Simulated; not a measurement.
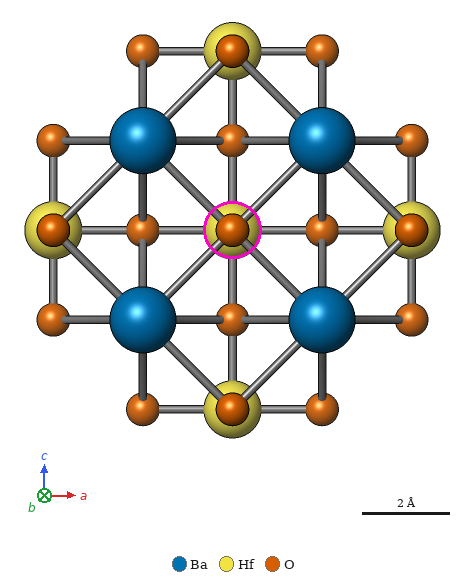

Perfect BaHfO$_{3}$. Style: ball-and-stick. Shown: the atoms within 5.4 Å of one point, in a slice 5.0 Å thick across the line of sight, along the b axis.

All numbers below come from DFT, PBEsol, PAW, plane waves. Settings: plane-wave cutoff 420 eV; k-point mesh 1 × 1 × 1; mesh shifted by (0.25, 0.25, 0.25); no spin polarisation. Fermi-Dirac smearing of 0.01 eV. A uniform background neutralises the charged cell. The axes drawn are those of the host's conventional cell.

A hafnium atom is replaced by molybdenum at the ringed place, in charge state +2. The supercell has 40 sites, and the atoms are relaxed at the host's cell.

### Predict the relaxed surroundings of the defect.

In the host the Hf atom has 6 O at 2.08 Å; the Mo atom ends with 6 O at 1.93 to 1.97 Å. Of the host's atoms, an oxygen atom moves furthest from its site, by 0.14 Å.

The relaxed defect, seen from the same direction:

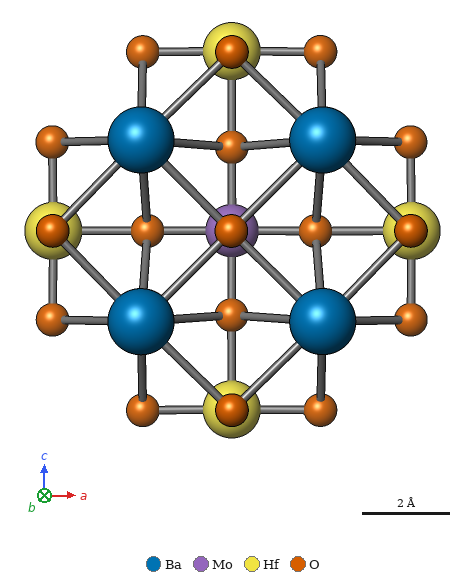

Limits of the set-up: the periodic images lie only 8.3 Å apart, so the values are limited by the cell's size; the cell is charged, on a uniform background, and energies carry no finite-size correction.

Timing: a run of the PBEsol relaxation behind this (40 atoms in its input) took 3.4 s on one NVIDIA GB200 GPU, with 8 threads of Arm Neoverse V2. Command: `dft run in.yaml --threads 8 --pin off --max-ram 118750MiB --runs-dir r --events-out ev --progress --plain --backend cuda --devices 0, --max-vram 170GiB`. The machine was shared, so the time is rough. The program was a development build.
